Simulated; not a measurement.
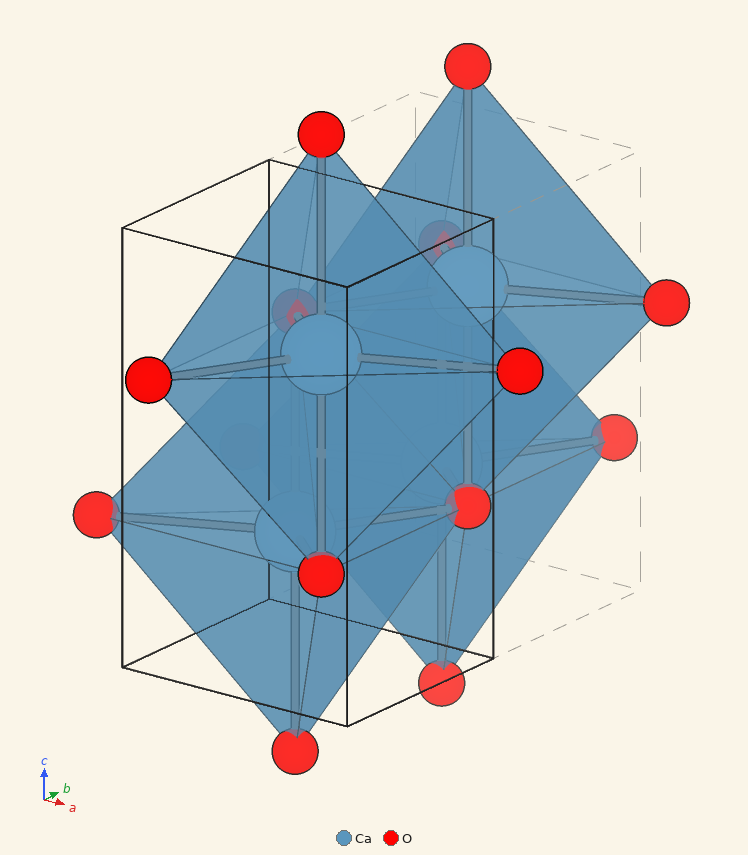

We look at a polyhedral model of the crystal slightly off an axis. The picture spans 1×2×1 cells, one conventional unit cell being drawn with solid lines. Some neighbours outside the box are added.

CaO, space group P6_3/mmc (No. 194), a = 3.98 Å, b = 3.98 Å, c = 4.77 Å, α = 90.00°, β = 90.00°, γ = 120.00°.

Calculation details: DFT, PBE, plane waves, PAW; 420 eV cutoff, k-point mesh 12×12×6, Fermi-Dirac smearing of 0.02 eV, no spin polarisation.

Is the electronic structure metallic or gapped?

An insulator at this level, with a gap of 3.21 eV, direct.

How far is the cell from zero pressure?

The computed pressure is 1.8 GPa (compressed: it would expand).

The model was built from a structure type filled with these elements by a generator (whether the compound takes this form wasn't checked). Earlier steps of the study may have refined or changed the cell and positions. The program was used for an electronic-structure calculation on it.

The PBE band structure behind this (4 atoms in its input) took 14 s of wall time on 2 threads of Intel Xeon at 2.5 GHz (Skylake/Cascade Lake), with a peak memory of 0.38 GiB. The host was shared, and the program was a development build.
